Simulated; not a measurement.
**PtS₂: band-structure calculation (part 2 of 2)**

PtS₂ (3 atoms in the cell); Hartree-Fock, plane waves, PAW, no spin polarisation; cutoff 420 eV, 6×6×6 k-mesh, fixed occupations. The structure was built on a prototype by a generator. The geometry comes from this level: r2scan-rvv10.

Geometry of the input (Å; fractional positions):
```
1.7644  1.0187  5.5230
-1.7644  1.0187  5.5230
0.0000  -2.0374  5.5230
Pt 0.0000  0.0000  0.0000
S  0.2583  0.2583  0.2583
S  0.7417  0.7417  0.7417
```

### Output, continued
```
--- Forces (eV/Å), atoms counted from 1 ---
  atom   1  Pt     0.00000000     0.00000000    -0.00000000
  atom   2  S      0.00000000    -0.00000000     0.28880338
  atom   3  S      0.00000000     0.00000000    -0.28880338
  max |Σ_I F_I| component: 4.63e-18 eV/Å
--- Stress (GPa, compression-positive) ---
        1.192396       0.000000       0.000000
        0.000000       1.192396      -0.000000
        0.000000      -0.000000       4.056740
  P = ⅓ Tr σ = 2.1472 GPa (21.472 kbar)
--- Band table (eV; the first three rows and the last of 32) ---
  k-point 0: bands = ["-109.8015", "-58.7810", "-58.7810", "-58.7154", "-13.6380", "-10.1971", "-3.0188", "-1.8852", "-1.8852", "0.3349", "0.3349", "2.8583", "6.3478", "6.3478", "6.8831", "16.4067", "16.4067", "19.2841", "20.1393"]
  k-point 1: bands = ["-109.8014", "-58.7877", "-58.7819", "-58.7125", "-13.1525", "-10.3718", "-2.6108", "-1.9302", "-1.4533", "-0.0177", "0.2705", "2.5017", "5.1618", "6.0693", "6.7153", "15.0333", "16.0423", "20.4897", "21.8161"]
  k-point 2: bands = ["-109.8013", "-58.8020", "-58.7836", "-58.7063", "-12.0038", "-10.6571", "-2.6608", "-1.2870", "-0.6447", "-0.2835", "0.0182", "1.9856", "3.4023", "4.8681", "5.2278", "15.1694", "15.9642", "20.1661", "22.3047"]
  k-point 31: bands = ["-109.8015", "-58.7811", "-58.7811", "-58.7151", "-13.3787", "-10.7899", "-2.2018", "-1.8773", "-1.8773", "0.3691", "0.3691", "4.1800", "4.2192", "6.1427", "6.1427", "16.6065", "16.6065", "19.8561", "22.1818"]
```

### File bands.tsv
```
# k_distance	band_0	band_1	band_2	band_3	band_4	band_5	band_6	band_7	band_8	band_9	band_10	band_11	band_12	band_13	band_14	band_15	band_16	band_17	band_18
# fermi_ev = 6.883075
# lock_threshold_ev = 1e-6
# [0, 0, 0] at k_distance = 0.000000
# [0.5, 0.5, 0.5] at k_distance = 0.568815
# [0.8106532212, 0.1893467788, 0.5] at k_distance = 1.675052
# [0.5, -0.1893467788, 0.1893467788] at k_distance = 2.079241
# [0.5, 0, 0] at k_distance = 2.753505
# [0.3446733894, -0.3446733894, 0] at k_distance = 3.396771
# [0.6553266106, 0, 0.3446733894] at k_distance = 3.782377
# [0.5, 0, 0.5] at k_distance = 4.335495
# [0.192708, 0.192708, 0.367188] at k_distance = 5.244041
# [0, 0.242188, -0.242188] at k_distance = 6.464602
# [0.25, 0.25, -0.5] at k_distance = 7.369083
# levels_relative_to = fermi_ev
# free_energy_ev = -14167.684177
# largest_residual_norms_ev = 2.248e-4 3.072e-3 3.346e-3 3.362e-3 8.025e-4 1.251e-3 1.935e-3 1.532e-3 1.543e-3 1.961e-3 1.980e-3 1.058e-3 1.096e-3 1.643e-3 1.570e-3 1.999e-3 2.933e-3 2.687e-3 2.270e-3
0.000000	-116.684624	-65.664062	-65.664062	-65.598475	-20.521042	-17.080183	-9.901827	-8.768262	-8.768262	-6.548130	-6.548130	-4.024812	-0.535234	-0.535234	0.000000	9.523631	9.523631	12.401015	13.256192
0.568815	-116.684617	-65.664144	-65.664144	-65.598127	-20.261765	-17.672952	-9.084881	-8.760410	-8.760410	-6.514009	-6.514009	-2.703080	-2.663843	-0.740406	-0.740406	9.723423	9.723423	12.972982	15.298680
1.675052	-116.684209	-65.683751	-65.679309	-65.585334	-17.778532	-17.724892	-8.968305	-8.855304	-8.049187	-6.825477	-5.958704	-5.930175	-4.013694	-3.168555	-2.449047	8.282250	8.775845	14.463179	14.791994
2.079241	-116.684209	-65.683751	-65.679309	-65.585334	-17.778532	-17.724892	-8.968305	-8.855304	-8.049187	-6.825477	-5.958704	-5.930175	-4.013694	-3.168555	-2.449047	8.282250	8.775845	14.463179	14.791994
2.753505	-116.684247	-65.692298	-65.667509	-65.586235	-18.285215	-17.509300	-10.159188	-7.997386	-7.779123	-6.245812	-5.776581	-5.495301	-4.034690	-3.150673	-3.087183	9.117484	9.200243	13.609990	13.645483
3.396771	-116.684213	-65.682813	-65.680438	-65.585246	-17.750958	-17.736781	-8.981527	-8.719351	-8.188859	-6.822236	-6.015760	-5.832231	-4.004752	-3.050144	-2.684164	8.193535	8.787602	14.237544	15.893707
3.782377	-116.684213	-65.682813	-65.680438	-65.585246	-17.750958	-17.736781	-8.981527	-8.719351	-8.188859	-6.822236	-6.015760	-5.832231	-4.004752	-3.050144	-2.684164	8.193535	8.787602	14.237544	15.893707
4.335495	-116.684228	-65.692113	-65.667444	-65.586630	-18.153929	-17.630846	-10.370640	-7.705298	-7.673300	-6.325925	-6.230151	-5.696092	-3.893137	-3.342286	-2.270802	9.869598	10.054866	11.499992	13.255992
5.244041	-116.684502	-65.671535	-65.665027	-65.595243	-19.882603	-17.477687	-9.329493	-8.702295	-8.286346	-6.922058	-6.698093	-4.313350	-1.833410	-0.954552	-0.384084	7.893532	9.332863	14.044380	15.242357
6.464602	-116.684256	-65.685630	-65.672861	-65.586790	-18.236096	-17.682984	-9.006332	-8.799119	-7.898310	-6.814523	-5.928283	-5.412425	-3.789999	-3.662450	-1.881574	7.349482	9.763835	14.749631	16.095514
7.369083	-116.684430	-65.678103	-65.665771	-65.592599	-19.338410	-17.649001	-9.379234	-8.300131	-7.816493	-7.198179	-7.034211	-4.853260	-2.072831	-1.455937	-0.786922	7.541544	9.334691	13.941543	15.544433
```

### File rho_z.tsv
```
# z_ang	rho[e/angstrom^3]
# format = dft-planar-average/11
# lattice	1.764442879	1.018701571	5.523047112
# lattice	-1.764442879	1.018701571	5.523047112
# lattice	0.000000000	-2.037403143	5.523047112
# sites	3
# site	78	0.000000000	0.000000000	0.000000000
# site	16	0.000000000	-0.000000000	4.279888696
# site	16	0.000000000	-0.000000000	12.289252641
0.000000	9.599968e-1
0.245286	9.394331e-1
0.490571	8.737154e-1
0.735857	7.623589e-1
0.981142	6.236522e-1
1.226428	4.887459e-1
1.471714	3.833698e-1
1.716999	3.168499e-1
1.962285	2.819720e-1
2.207571	2.647200e-1
2.452856	2.553593e-1
2.698142	2.498467e-1
2.943427	2.477750e-1
3.188713	2.498467e-1
3.433999	2.553593e-1
3.679284	2.647200e-1
3.924570	2.819720e-1
4.169856	3.168499e-1
4.415141	3.833698e-1
4.660427	4.887459e-1
4.905712	6.236522e-1
5.150998	7.623589e-1
5.396284	8.737154e-1
5.641569	9.394331e-1
```

### File v_z.tsv
```
# z_ang	v_es[eV]	v_tot[eV]
# format = dft-planar-average/11
# xc	hf
# density_cutoff_ev	1680
# datasets	Pt=:simpson_from_first_knot:soft:fock:shift=445324	S=:simpson_from_first_knot:soft:fock:shift=-209820
# lattice	1.764442879	1.018701571	5.523047112
# lattice	-1.764442879	1.018701571	5.523047112
# lattice	0.000000000	-2.037403143	5.523047112
# sites	3
# site	78	0.000000000	0.000000000	0.000000000
# site	16	0.000000000	-0.000000000	4.279888696
# site	16	0.000000000	-0.000000000	12.289252641
0.000000	9.469812e-1	9.469812e-1
0.245286	9.463827e-1	9.463827e-1
0.490571	1.090531e0	1.090531e0
0.735857	1.623452e0	1.623452e0
0.981142	2.601763e0	2.601763e0
1.226428	3.882072e0	3.882072e0
1.471714	5.221023e0	5.221023e0
1.716999	6.380659e0	6.380659e0
1.962285	7.254657e0	7.254657e0
2.207571	7.961905e0	7.961905e0
2.452856	8.669174e0	8.669174e0
2.698142	9.295945e0	9.295945e0
2.943427	9.556899e0	9.556899e0
3.188713	9.295945e0	9.295945e0
3.433999	8.669174e0	8.669174e0
3.679284	7.961905e0	7.961905e0
3.924570	7.254657e0	7.254657e0
4.169856	6.380659e0	6.380659e0
4.415141	5.221023e0	5.221023e0
4.660427	3.882072e0	3.882072e0
4.905712	2.601763e0	2.601763e0
5.150998	1.623452e0	1.623452e0
5.396284	1.090531e0	1.090531e0
5.641569	9.463827e-1	9.463827e-1
```

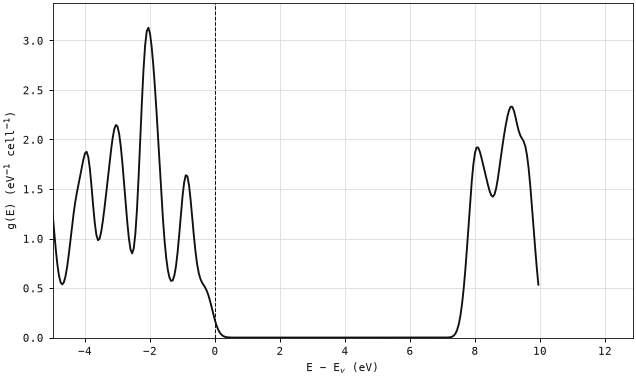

**Figure 1.** Density of states (the curve is built from the levels of the k mesh with Gaussians 0.4 eV wide, which also blur the band edges), with energies from the valence-band top. There is a gap of 7.75 eV on the k-point mesh. Small ripples come from the finite k-point mesh.

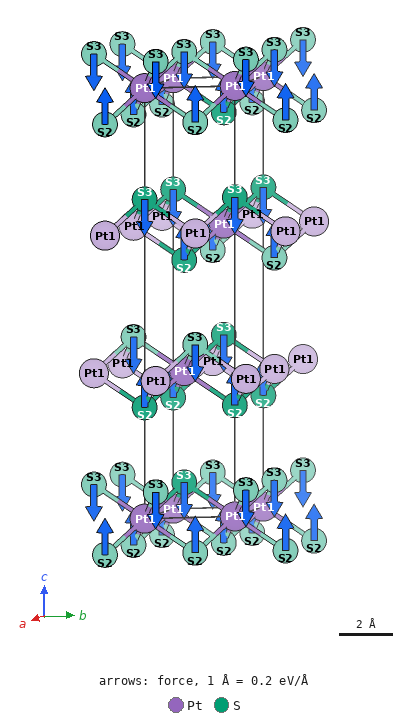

**Figure 2.** Forces on the atoms as blue arrows (ball-and-stick view of the cell 3 times as large as that of the calculation, set on its symmetry axes, seen slightly off an axis; neighbours outside the cell are drawn fainter; atoms are numbered from 1 in the order of the input). The largest act on S2, S3 (0.29 eV/Å). The geometry is not a stationary point of this energy.

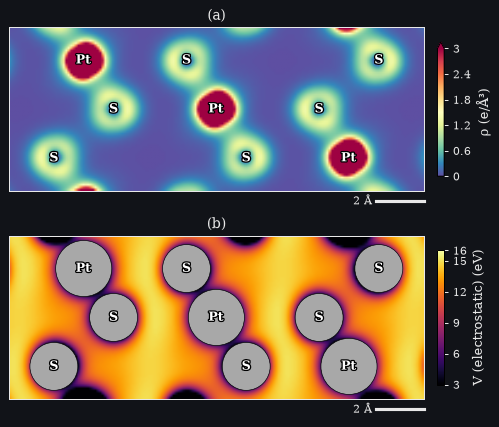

**Figure 3.** (a) valence charge density (pseudo); (b) electrostatic potential energy of an electron on the (110) plane of the conventional cell. Grey discs, where drawn, cover atomic cores. Pt–S (2.39 Å): ρ at the midpoint is about 0.71 e/Å³. Away from the nuclei the density in this plane falls to 0.007 e/Å³ at its lowest. Outside the cores the potential energy rises away from the atoms and is highest about 1.8 Å from the nearest atoms; outside the discs it spans about 12 eV, and its zero is arbitrary. In a PAW calculation such maps are meaningful between the atoms, not at the nuclei.

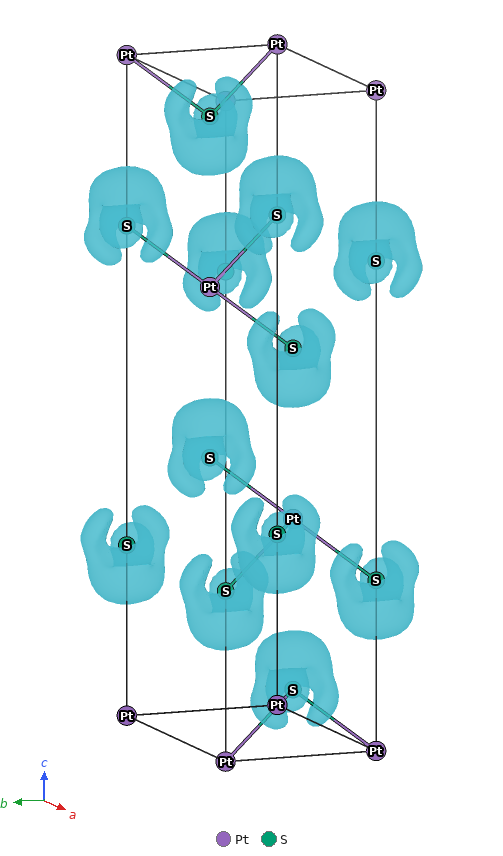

**Figure 4.** Isosurface of the ELF at 0.8 (cyan), seen at an oblique angle. Only the valence region is drawn (cores and ρ < 0.01 e/Å³ removed). Sticks mark near contacts. The outline is the cell set on symmetry axes. Values along some short contacts: Pt–S (2.39 Å): the ELF is about 0.55 at the midpoint.

### Results in brief

- outcome: converged
- space group (tolerance 0.01 Å): R-3m (166)
- electrons treated: 30
- free energy: −14167.6842 eV
- Fermi energy: 6.883 eV
- gap on the k-point mesh: 7.75 eV
- pressure: 2.15 GPa
- largest force (length of the vector): 0.289 eV/Å
- hardware: 2 threads of Arm Neoverse V1, 24 GiB of memory available, shared host
- wall time: 3.9 min (CPU time 7.1 min)
- peak memory: 2 GiB

### Remarks

The program warns: the exchange loop's threshold is looser than advised for the stress; the SCF threshold is looser than advised for the printed stress. Spin–orbit coupling is left out, which matters for Pt.
